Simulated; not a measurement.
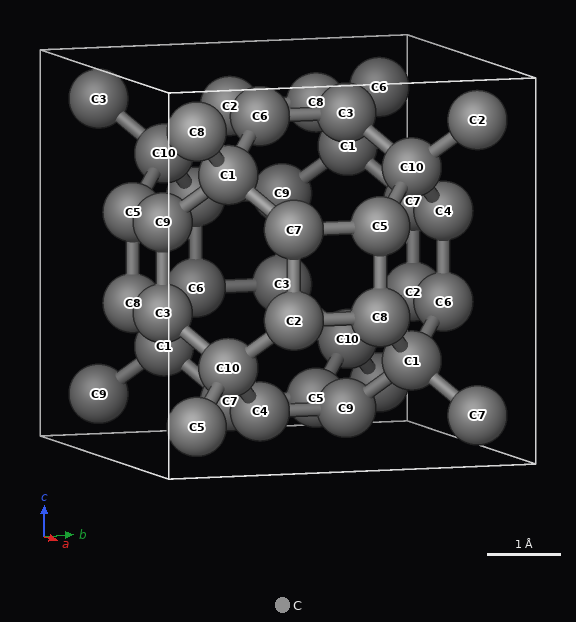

Figure 1. The input geometry (ball-and-stick view of the cell 4 times as large as that of the calculation, set on its symmetry axes, seen slightly off an axis; atoms are numbered from 1 in the order of the input). Near neighbours in the crystal (not all of them lie inside the picture): C has 4 C at 1.23 to 1.26 Å.

## Single-point calculation of C

The run: single-point calculation of C (Fm-3m, 10 atoms in the cell). Method and program: DFT, PBE, plane waves, PAW, no spin polarisation.

The structure was made by a generator, so it may or may not be a known phase. Some settings of this run were made unusual or wrong on purpose. Figures and captions count atoms from 1; the log counts them from 0 in places.

### Input
```yaml
crystal:
  lattice:
    - [0.0, 2.67760759, 2.67760759]
    - [2.67760759, 0.0, 2.67760759]
    - [2.67760759, 2.67760759, 0.0]
  atoms:
    - { symbol: C, position: [0.25, 0.25, 0.25] }
    - { symbol: C, position: [0.8824013106, 0.8824013106, 0.8824013106] }
    - { symbol: C, position: [0.8824013106, 0.8824013106, 0.3527960682] }
    - { symbol: C, position: [0.8824013106, 0.3527960682, 0.8824013106] }
    - { symbol: C, position: [0.3527960682, 0.8824013106, 0.8824013106] }
    - { symbol: C, position: [0.6472039318, 0.1175986894, 0.1175986894] }
    - { symbol: C, position: [0.1175986894, 0.1175986894, 0.6472039318] }
    - { symbol: C, position: [0.1175986894, 0.6472039318, 0.1175986894] }
    - { symbol: C, position: [0.1175986894, 0.1175986894, 0.1175986894] }
    - { symbol: C, position: [0.75, 0.75, 0.75] }
basis:
  ecutwfc: 420
kpoints:
  mp_grid: { grid: [8, 8, 8] }
hamiltonian:
  xc: pbe
scf:
  occupations: { method: gaussian, width: 0.02 }
  max_iter: 75
output:
  forces: true
  eigenvalues: true
  stress: true
```

Run on 1 thread of Intel Xeon (Granite Rapids), 64 GiB of memory available, shared host.

Launched with:
```bash
dft run input.yaml --threads 1 --pin off --max-ram 2560MiB --backend cpu --events-out ev --progress --plain --runs-dir out
```

### What the program printed
```
Engine: dft, x86_64-unknown-linux-gnu
Pseudopotentials: kind: paw
Pseudopotential: C, paw, valence charge 4, recommended cutoff 420 eV (normal), C.paw
Functional definition: PBE
  parameter kappa = 0.804
  parameter beta = 0.06672455060314922
  exchange = pbe_x(kappa = kappa, mu = beta*pi^2/3)
  correlation = pbe_c(beta = beta)
Crystal: 10 atoms, lattice volume = 38.395 Å³
Basis set: ecut = 420 eV, 749 PW (Γ), exchange–correlation on 54×54×54 points (8 copies of the dense FFT grid, shifted against one another)
Bands: 30, of which v1, the nominal top of the filled ones, is band 20 counted from 1 (19 counted from 0)
Symmetry: 48 space group operations
Space group: Fm-3m (ITA 225), of the structure as read, at distance tolerance 3.4e-5 Å
k-points: 29 of 512
Non-local potential: C, projectors of the file, l = 0: 2, l = 1: 2, l = 2: 1
PAW form: soft (Blöchl's): semilocal exchange-correlation on the pseudo side does not see the compensation charge
PAW one-centre angular grid: C, 110 points (default); XC on 64 Gauss nodes
Initial density: superposition of atomic densities (neutral atoms: chi_scale 0, normalization atom), corrected by the library's trained network
Initial wavefunctions: pseudopotential atomic-orbital guess
Functional: x = pbe(κ = 0.804, μ = 0.2195149727645171), c = pbe(β = 0.06672455060314922)
SCF iter   1: F=—  HF=-2456.547791 eV  |F-HF|=—  |Δ(HF+E_count)|=         —  Δρ=9.21e-2  dr2=1.89e0  ethr=1.77e-3  ⟨swp⟩=7.4  Hψ=4798  notcnv=0  defer=11
preconditioner: auto → Kerker (q_TF=auto, 2.747 Å⁻¹)  [metal: Δε(μ)=0.007 eV  Ē_g=22.527 eV  σ=0.020 eV  W_gap=0.18  n_scr=14 (ndim 8)  ℏωp=37.9 eV  f_vac=0.045  D(μ)=0.74/eV (n_scr^D=0)]
SCF iter   2: F=—  HF=-2456.021198 eV  |F-HF|=—  |Δ(HF+E_count)|=   5.27e-1  Δρ=4.95e-2  dr2=5.02e-1  ethr=1.77e-3  ⟨swp⟩=2.1  Hψ=1615  notcnv=0  defer=117
preconditioner: auto → none  [insulator: Δε(μ)=0.060 eV  Ē_g=22.539 eV  σ=0.020 eV  W_gap=0.97  n_scr=14 (ndim 8)  ℏωp=37.9 eV  f_vac=0.051  D(μ)=0.08/eV (n_scr^D=0)  ε∞_Penn≈3.8]
SCF iter   3: F=—  HF=-2455.864810 eV  |F-HF|=—  |Δ(HF+E_count)|=   1.56e-1  Δρ=3.23e-3  dr2=2.23e-3  ethr=1.25e-3  ⟨swp⟩=3.0  Hψ=1582  notcnv=0  defer=88
automatic band count: iteration 3 solves 29 bands in place of 30: the levels show a gap, and the empty bands left out lie too high to hold charge; the band table lists the bands solved (type scf.n_extra_bands for more)
SCF iter   4: F=—  HF=-2455.866077 eV  |F-HF|=—  |Δ(HF+E_count)|=   1.27e-3  Δρ=1.38e-3  dr2=9.11e-4  ethr=5.58e-6  ⟨swp⟩=3.0  Hψ=1960  notcnv=0  defer=94
SCF iter   5: F=—  HF=-2455.865796 eV  |F-HF|=—  |Δ(HF+E_count)|=   2.81e-4  Δρ=2.34e-4  dr2=1.20e-5  ethr=2.28e-6  ⟨swp⟩=2.0  Hψ=1309  notcnv=0  defer=65
automatic band count: iteration 5 solves 28 bands in place of 29: the levels show a gap, and the empty bands left out lie too high to hold charge; the band table lists the bands solved (type scf.n_extra_bands for more)
SCF iter   6: F=—  HF=-2455.865804 eV  |F-HF|=—  |Δ(HF+E_count)|=   7.94e-6  Δρ=5.80e-5  dr2=8.86e-7  ethr=3.00e-8  ⟨swp⟩=2.0  Hψ=1300  notcnv=0  defer=65
SCF iter   7: F=-2455.865804 eV  HF=-2455.865804 eV  |F-HF|=1.11e-8  |Δ(HF+E_count)|=   1.51e-7  Δρ=9.03e-6  dr2=2.36e-8  ethr=2.50e-10  ⟨swp⟩=11.6  Hψ=4413  notcnv=0
SCF 1 converged in 7 iterations: F = -2455.865804 eV  dr2 = 2.36e-8
  greatest PAW one-centre occupation: 0.821 electrons in one spin orbital (limit 2), on the C atom at site 9 (counted from 0), in its partial waves of l = 0
```

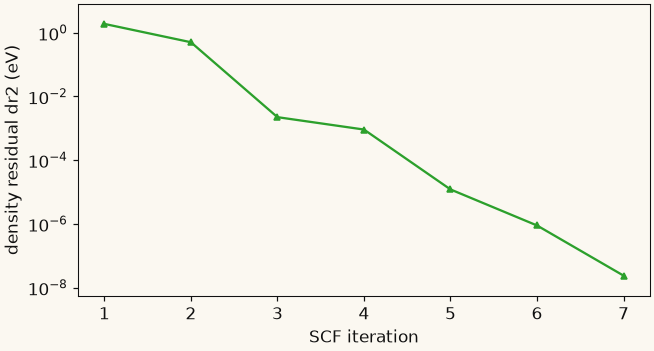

Figure 2. Convergence of the self-consistent field: density residual dr2 against the SCF iteration. The residual falls at every step.

```
SCF converged after 7 iterations
Free energy (F): -2455.865804 eV
Harris-Foulkes:  -2455.865804 eV  (|F-HF|=1.11e-8)
Internal energy: -2455.865804 eV  (E = F + TS)
E sigma→0 (E₀):  -2455.865804 eV
Fermi energy:    22.108225 eV
--- Per-component energies (eV) ---
  E_band       = 346.051179
  E_kinetic    = 1195.384739
  E_local      = -1218.998962  (includes V_loc(G=0)·N_el)
  E_nonlocal   = 339.869274
  E_hartree    = 406.207130
  E_xc         = -547.017841
  E_vxc        = -682.091970  (∫ρ·V_xc dr)
  E_paw        = -1019.756413  (= ΣΔE_a)
  E_vpaw       = -100.528191  (= ΣTr[D̂ρ^β])
  E_aug_tail   = 0.000141  (compensation charges beyond the density's cutoff)
  E_ewald      = -1611.553874
  E_smearing   = -0.000000  (= −TS)
  E_closure    = -0.000000  (closes the sum)
  Σ components = -2455.865804   (vs F -2455.865804, Δ=0.00e0)
--- Forces (eV/Å), atoms counted from 1 ---
  atom   1  C      0.00000000    -0.00000000     0.00000000
  atom   2  C     -4.81698237    -4.81698237    -4.81698237
  atom   3  C      4.81698237     4.81698237    -4.81698237
  atom   4  C      4.81698237    -4.81698237     4.81698237
  atom   5  C     -4.81698237     4.81698237     4.81698237
  atom   6  C      4.81698237    -4.81698237    -4.81698237
  atom   7  C     -4.81698237    -4.81698237     4.81698237
  atom   8  C     -4.81698237     4.81698237    -4.81698237
  atom   9  C      4.81698237     4.81698237     4.81698237
  atom  10  C     -0.00000000    -0.00000000    -0.00000000
  max |Σ_I F_I| component: 1.83e-15 eV/Å
--- Stress (GPa, compression-positive) ---
      672.260363       0.000000      -0.000000
       -0.000000     672.260363       0.000000
       -0.000000       0.000000     672.260363
  P = ⅓ Tr σ = 672.2604 GPa (6722.604 kbar)
--- Band table (eV; the first three rows and the last of 29) ---
  k-point 0: bands = ["-9.6488", "-1.5320", "2.6604", "2.6604", "2.6604", "2.7172", "4.4702", "4.4702", "4.4702", "7.0911", "7.0911", "10.5934", "10.5934", "10.5934", "18.7236", "18.7236", "18.7236", "22.0015", "22.0015", "22.0015", "24.1406", "24.1406", "24.1406", "24.3832", "35.6270", "36.2385", "36.2385", "37.0374"]
  k-point 1: bands = ["-9.5575", "-1.7839", "1.5154", "2.4099", "2.4099", "2.9988", "4.8461", "4.8461", "6.0073", "6.8743", "6.8743", "10.3878", "11.0257", "11.0257", "18.2582", "18.2582", "18.7533", "21.0805", "21.6232", "21.6232", "23.8409", "24.5036", "24.5036", "25.2309", "35.9049", "36.1885", "36.1885", "36.7803"]
  k-point 2: bands = ["-9.3164", "-2.4020", "0.2577", "2.0322", "2.0322", "3.7458", "5.1455", "5.1455", "7.0596", "7.0596", "8.3223", "9.8881", "11.7087", "11.7087", "17.3269", "17.3269", "18.8262", "19.2359", "20.7342", "20.7342", "23.2834", "25.4957", "25.4957", "26.7861", "34.1917", "34.1917", "35.1961", "36.7714"]
  k-point 28: bands = ["-8.6411", "-2.5381", "-2.5381", "-0.2414", "3.9054", "3.9054", "4.3490", "6.5381", "9.4620", "9.4620", "10.3066", "10.8997", "11.7768", "13.7005", "15.9740", "15.9740", "16.8384", "16.8384", "17.0650", "17.5081", "24.3757", "28.8373", "28.8373", "29.5783", "31.0585", "31.0585", "31.8362", "33.6187"]
```

### Outcome

- outcome: converged
- space group (tolerance 0.01 Å): Fm-3m (225)
- electrons treated: 40
- free energy: −2455.8658 eV
- Fermi energy: 22.108 eV
- gap on the k-point mesh: 0.21 eV
- pressure: 672.26 GPa
- largest force (length of the vector): 8.343 eV/Å
- wall time: 1.1 s
- peak memory: 0.43 GiB

### What went wrong

This input holds a deliberate fault: a lattice far too small (`crystal.lattice`). The atoms are squeezed together and the pressure is enormous. The run converged all the same; its numbers are those of the faulty input and shouldn't be used.
